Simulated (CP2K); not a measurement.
**Single-point calculation of AlAs**

- system: AlAs (P6₃mc, 4 atoms in the cell)
- method: with the settings of its input (CP2K 2026.2)

The structure was built on a prototype by a generator. The geometry comes from this level: r2SCAN. It belongs to a series of runs on one base structure; here: ELECTRONIC_TEMPERATURE = 50.

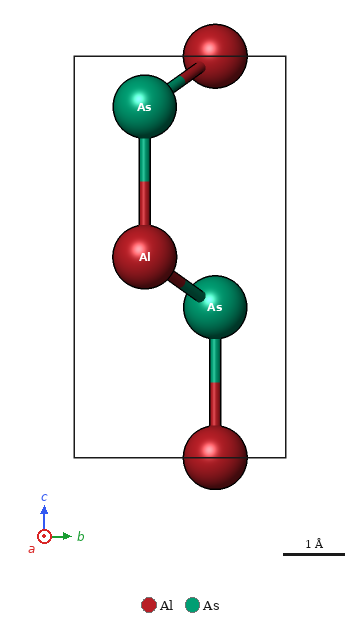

Figure 1. The structure (ball-and-stick view of the cell of the calculation, along the a axis). An atom can appear more than once, as a periodic image. Near neighbours in the periodic cell (some may lie outside the picture): Al has 4 As at 2.46 to 2.47 Å; As has 4 Al at 2.46 to 2.47 Å.

Summary

| quantity | value |
| --- | --- |
| outcome | converged |
| space group (tolerance 0.01 Å) | P6₃mc (186) |
| electrons treated | 16 |
| free energy | −456.4364 eV |
| band gap | 2.31 eV |
| pressure | 5.25 GPa |
| largest force (length of the vector) | 0.045 eV/Å |
| hardware | 2 threads of Arm Neoverse V2, 24 GiB of memory available, shared host |
| wall time | 2.6 s (CPU time 4.6 s) |
| peak memory | 0.22 GiB |

Notes

Settings chosen away from the usual ones: ELECTRONIC_TEMPERATURE = 50. The cell is under a pressure of 5.2 GPa at this level, so it is not at its equilibrium volume.

Input
```
&GLOBAL
 PROJECT run
 RUN_TYPE ENERGY_FORCE
 PRINT_LEVEL LOW
&END GLOBAL
&FORCE_EVAL
 METHOD QS
 STRESS_TENSOR ANALYTICAL
 &DFT
  BASIS_SET_FILE_NAME BASIS_MOLOPT
  POTENTIAL_FILE_NAME GTH_POTENTIALS
  &QS
   EXTRAPOLATION USE_GUESS
  &END QS
  &MGRID
   CUTOFF 350
   REL_CUTOFF 50
  &END MGRID
  &XC
   &XC_FUNCTIONAL PBE
   &END XC_FUNCTIONAL
  &END XC
  &KPOINTS
   SCHEME MONKHORST-PACK 5 5 3
   SYMMETRY F
   FULL_GRID F
  &END KPOINTS
  &SCF
   ADDED_MOS 10
   EPS_SCF 1e-6
   MAX_SCF 80
   &DIAGONALIZATION
   &END DIAGONALIZATION
   &MIXING
    METHOD BROYDEN_MIXING
    ALPHA 0.3
   &END MIXING
   &SMEAR
    METHOD FERMI_DIRAC
    ELECTRONIC_TEMPERATURE [K] 50
   &END SMEAR
   &PRINT
    &ITERATION_INFO
    &END ITERATION_INFO
   &END PRINT
  &END SCF
  &PRINT
   &BAND_STRUCTURE
    FILE_NAME bands.bs
    ADDED_MOS 6
    &KPOINT_SET
     UNITS B_VECTOR
     SPECIAL_POINT 0.00000000 0.00000000 0.00000000
     NPOINTS 0
    &END KPOINT_SET
    &KPOINT_SET
     UNITS B_VECTOR
     SPECIAL_POINT 0.50000000 0.00000000 0.00000000
     NPOINTS 0
    &END KPOINT_SET
    &KPOINT_SET
     UNITS B_VECTOR
     SPECIAL_POINT 0.33333333 0.33333333 0.00000000
     NPOINTS 0
    &END KPOINT_SET
    &KPOINT_SET
     UNITS B_VECTOR
     SPECIAL_POINT 0.00000000 0.00000000 0.50000000
     NPOINTS 0
    &END KPOINT_SET
    &KPOINT_SET
     UNITS B_VECTOR
     SPECIAL_POINT 0.50000000 0.00000000 0.50000000
     NPOINTS 0
    &END KPOINT_SET
    &KPOINT_SET
     UNITS B_VECTOR
     SPECIAL_POINT 0.33333333 0.33333333 0.50000000
     NPOINTS 0
    &END KPOINT_SET
    &KPOINT_SET
     UNITS B_VECTOR
     SPECIAL_POINT 0.00000000 -0.50000000 0.37239600
     NPOINTS 0
    &END KPOINT_SET
   &END BAND_STRUCTURE
  &END PRINT
 &END DFT
 &SUBSYS
  &CELL
   A 4.00698002 0.00000000 0.00000000
   B -2.00349001 3.47014649 0.00000000
   C 0.00000000 0.00000000 6.58413799
  &END CELL
  &COORD
   SCALED
   Al 0.33333333 0.66666667 0.00025522
   Al 0.66666667 0.33333333 0.50025522
   As 0.33333333 0.66666667 0.37474478
   As 0.66666667 0.33333333 0.87474478
  &END COORD
  &KIND Al
   BASIS_SET SZV-MOLOPT-SR-GTH
   POTENTIAL GTH-PBE
  &END KIND
  &KIND As
   BASIS_SET SZV-MOLOPT-SR-GTH
   POTENTIAL GTH-PBE
  &END KIND
 &END SUBSYS
 &PRINT
  &STRESS_TENSOR
  &END STRESS_TENSOR
  &FORCES
  &END FORCES
 &END PRINT
&END FORCE_EVAL
```

Launch command:
```bash
cp2k.psmp -i run.inp
```

Output
```
kfzkv7

 CP2K| version string:                                       CP2K version 2026.2
 CP2K|            -lib tblite libvori libbqb
 CP2K| Input file name                                                   run.inp

 GLOBAL| Force Environment number                                              1
 GLOBAL| Cholesky decomposition library                                ScaLAPACK
 GLOBAL| Direct generalized diagonalization requested                          F
 GLOBAL| Matrix multiplication library                                 ScaLAPACK

 GENERATE|  Preliminary Number of Bonds generated:                             0
 GENERATE|  Achieved consistency in connectivity generation.

 *******************************************************************************
 *******************************************************************************
 **                                                                           **
 **     #####                         ##              ##                      **
 **    ##   ##            ##          ##              ##                      **
 **   ##     ##                       ##            ######                    **
 **   ##     ##  ##   ##  ##   #####  ##  ##   ####   ##    #####    #####    **
 **   ##     ##  ##   ##  ##  ##      ## ##   ##      ##   ##   ##  ##   ##   **
 **   ##  ## ##  ##   ##  ##  ##      ####     ###    ##   ######   ######    **
 **    ##  ###   ##   ##  ##  ##      ## ##      ##   ##   ##       ##        **
 **     #######   #####   ##   #####  ##  ##  ####    ##    #####   ##        **
 **           ##                                                    ##        **
 **                                                                           **
 **                                                ... make the atoms dance   **
 **                                                                           **
 **                      J. Chem. Phys. 152, 194103 (2020)                    **
 **                                                                           **
 *******************************************************************************

 *** available. The full set of unoccupied MOs will be used. Use           ***
 *** 'ADDED_MOS -1' to always use all available MOs and to get rid of this ***
 *** warning.                                                              ***

 TOTAL NUMBERS AND MAXIMUM NUMBERS

  Total number of            - Atomic kinds:                                   2
                             - Atoms:                                          4
                             - Shell sets:                                     4
                             - Shells:                                         8
                             - Primitive Cartesian functions:                 16
                             - Cartesian basis functions:                     16
                             - Spherical basis functions:                     16

  Maximum angular momentum of- Orbital basis functions:                        1
                             - Local part of the GTH pseudopotential:          0
                             - Non-local part of the GTH pseudopotential:      4

 SCF PARAMETERS         Density guess:                                    ATOMIC
                        --------------------------------------------------------
                        max_scf:                                              80
                        max_scf_history:                                       0
                        max_diis:                                              4
                        --------------------------------------------------------
                        eps_scf:                                        1.00E-06
                        eps_scf_history:                                0.00E+00
                        eps_diis:                                       1.00E-01
                        eps_eigval:                                     1.00E-05
                        --------------------------------------------------------
                        level_shift [a.u.]:                             0.000000
                        added MOs                                         8    0
                        --------------------------------------------------------
                        Mixing method:                            BROYDEN_MIXING
                                                charge density mixing in g-space
                        --------------------------------------------------------
                        Smear method:                                FERMI_DIRAC
                        Electronic temperature [K]:                         50.0
                        Electronic temperature [a.u.]:                  1.58E-04
                        Accuracy threshold:                             1.00E-10
                        --------------------------------------------------------
                        No outer SCF

 Extrapolation method: initial_guess

 Number of electrons:                                                         16
 Number of occupied orbitals:                                                  8
 Number of molecular orbitals:                                                16

 Number of orbital functions:                                                 16
 Number of independent orbital functions:                                     16

 SCF WAVEFUNCTION OPTIMIZATION

  ------------------------------------------------------------------------------
     1 NoMix/Diag. 0.30E+00    0.1     1.39170387       -16.6975581293 -1.67E+01
     2 Broy./Diag. 0.30E+00    0.2     0.05548106       -16.8576408220 -1.60E-01
     3 Broy./Diag. 0.30E+00    0.2     0.06826355       -16.8313722494  2.63E-02
     4 Broy./Diag. 0.30E+00    0.2     0.00385331       -16.8178048386  1.36E-02
     5 Broy./Diag. 0.30E+00    0.2     0.00064294       -16.7806217246  3.72E-02
     6 Broy./Diag. 0.30E+00    0.2     0.00011631       -16.7764750813  4.15E-03
     7 Broy./Diag. 0.30E+00    0.2     0.00010351       -16.7737106587  2.76E-03
     8 Broy./Diag. 0.30E+00    0.2     0.00000379       -16.7736542431  5.64E-05
     9 Broy./Diag. 0.30E+00    0.2     0.00000267       -16.7737261911 -7.19E-05
    10 Broy./Diag. 0.30E+00    0.2     0.00000064       -16.7737281997 -2.01E-06

  *** SCF run converged in    10 steps ***

  Electronic density on regular grids:        -15.9999999988        0.0000000012
  Core density on regular grids:               15.9999999962       -0.0000000038
  Total charge density on r-space grids:       -0.0000000027
  Total charge density g-space grids:          -0.0000000027

  Overlap energy of the core charge distribution:               0.00000000036500
  Self energy of the core charge distribution:                -38.40829087998187
  Core Hamiltonian energy:                                      8.76411659890740
  Hartree energy:                                              17.69111092668495
  Exchange-correlation energy:                                 -4.82066484567464
  Electronic entropic energy:                                  -0.00000000000000
  Fermi energy:                                                 0.20689047242787

  Total energy:                                               -16.77372819969916
  Total energy (extrapolated to T->0):                        -16.77372819969916

 KPOINTS| Band Structure Calculation
 KPOINTS| Number of k-point sets                                               7
 KPOINTS| Number of added MOs/bands                                            6
 KPOINTS| Number of k-points in set    1                                       1
 KPOINTS| In units of b-vector [2pi/Bohr]
 KPOINTS| Special point     1 not specifi     0.000000     0.000000     0.000000
 KPOINTS| Time for k-point line                                            0.001
 KPOINTS| Number of k-points in set    2                                       1
 KPOINTS| In units of b-vector [2pi/Bohr]
 KPOINTS| Special point     1 not specifi     0.500000     0.000000     0.000000
 KPOINTS| Time for k-point line                                            0.001
 KPOINTS| Number of k-points in set    3                                       1
 KPOINTS| In units of b-vector [2pi/Bohr]
 KPOINTS| Special point     1 not specifi     0.333333     0.333333     0.000000
 KPOINTS| Time for k-point line                                            0.001
 KPOINTS| Number of k-points in set    4                                       1
 KPOINTS| In units of b-vector [2pi/Bohr]
 KPOINTS| Special point     1 not specifi     0.000000     0.000000     0.500000
 KPOINTS| Time for k-point line                                            0.001
 KPOINTS| Number of k-points in set    5                                       1
 KPOINTS| In units of b-vector [2pi/Bohr]
 KPOINTS| Special point     1 not specifi     0.500000     0.000000     0.500000
 KPOINTS| Time for k-point line                                            0.001
 KPOINTS| Number of k-points in set    6                                       1
 KPOINTS| In units of b-vector [2pi/Bohr]
 KPOINTS| Special point     1 not specifi     0.333333     0.333333     0.500000
 KPOINTS| Time for k-point line                                            0.001
 KPOINTS| Number of k-points in set    7                                       1
 KPOINTS| In units of b-vector [2pi/Bohr]
 KPOINTS| Special point     1 not specifi     0.000000    -0.500000     0.372396
 KPOINTS| Time for k-point line                                            0.001

 ENERGY| Total FORCE_EVAL ( QS ) energy [hartree]            -16.773728291654731

 FORCES| Atomic forces [hartree/bohr]
 FORCES|   Atom     x               y               z               |f|
 FORCES|      1  9.03615269E-09  2.55815893E-07  8.67942630E-04   8.67942667E-04
 FORCES|      2 -9.03753303E-09 -2.57272340E-07  8.67461268E-04   8.67461306E-04
 FORCES|      3  9.18956943E-09 -4.49913289E-08 -8.66835675E-04   8.66835676E-04
 FORCES|      4 -9.19102962E-09  4.64834380E-08 -8.67478499E-04   8.67478500E-04
 FORCES| Sum    -2.84053915E-12  3.56622716E-11  1.08972440E-06
 FORCES| Total atomic force                                       1.08972440E-06

 STRESS| Analytical stress tensor [bar]
 STRESS|                        x                   y                   z
 STRESS|      x        5.26147802616E+04   3.28958305479E-02  -5.17946320014E-07
 STRESS|      y        3.28958305479E-02   5.26154869038E+04  -1.50336220366E-03
 STRESS|      z       -5.17946320014E-07  -1.50336220366E-03   5.21846539380E+04
 STRESS| 1/3 Trace                                             5.24716403678E+04
 STRESS| Determinant                                           1.44465505804E+14

 STRESS| Eigenvectors and eigenvalues of the analytical stress tensor [bar]
 STRESS|                        1                   2                   3
 STRESS| Eigenvalues   5.21846539380E+04   5.26147787335E+04   5.26154884318E+04
 STRESS|      x           0.000000000937      0.998922854790      0.046401833776
 STRESS|      y           0.000003489432     -0.046401833776      0.998922854784
 STRESS|      z           0.999999999994      0.000000160980     -0.000003485716
```
